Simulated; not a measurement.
System: AlPd, space group Pm-3m (No. 221) (cell built by us, not taken from a database).

Input file:
```
crystal:
  lattice:
    - [3.0767316903, 0.0, 0.0]
    - [0.0, 3.0767316903, 0.0]
    - [0.0, 0.0, 3.0767316903]
  atoms:
    - { symbol: Al, position: [0.5, 0.5, 0.5] }
    - { symbol: Pd, position: [0.0, 0.0, 0.0] }
basis:
  ecutwfc: 420
kpoints:
  mp_grid: { grid: [18, 18, 18] }
hamiltonian:
  xc: pbe
scf:
  occupations: { method: fermi_dirac, width: 0.15 }
output:
  forces: true
  stress: true
  eigenvalues: true
elastic:
  mode: relaxed_ion
  amplitude: 0.005
```

Launched with:
```bash
dft run input.yaml --threads 1 --pin off --max-ram 2560MiB --backend cpu --events-out ev --progress --plain --runs-dir out
```

Calculation: elastic stress-strain coefficients at zero temperature from small strains of the given cell, Voigt order xx yy zz yz xz xy, Cartesian axes of the cell vectors; plane waves with PAW datasets, Γ-centred k mesh. Level: PBE, no spin polarisation.

- wave cutoff: 420 eV
- k mesh: 18×18×18
- occupations: Fermi–Dirac
- smearing width: 0.15 eV
- ions: relaxed
- strain amplitude: 0.005

Describe the result: the sound velocities against the direction of travel in the xy, xz and yz planes, from the elastic constants and the density.

Along x the longitudinal wave runs at 4.97 km/s and the transverse ones at 3.22 and 3.22 km/s, the same along y and z; along x + y they run at 5.63, 3.22 and 1.84 km/s (density 7.61 g/cm³). Over all directions E runs from 73 to 202 GPa, a ratio of 2.8, a strong anisotropy. E is 73 GPa along x, y and z alike, and 202 GPa along the body diagonal x + y + z. The Hill averages are K = 154 GPa and G = 50 GPa, Poisson's ratio 0.35; K/G = 3.06, above Pugh's empirical 1.75, a sign of ductile behaviour in a metal.

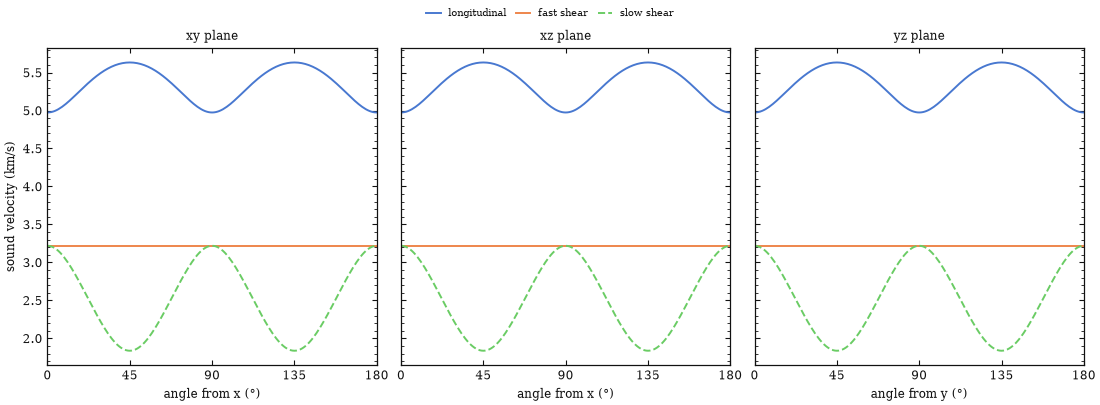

Limits of the calculation: metal sensitive to the k mesh.

Run time: the PBE elastic-constant run behind this (2 atoms in its input) took 66 s (wall time) on one thread of Intel Xeon 6975P-C (Granite Rapids), with a peak memory of 0.7 GiB. The host was shared, so the time is rough. The program was a development build.
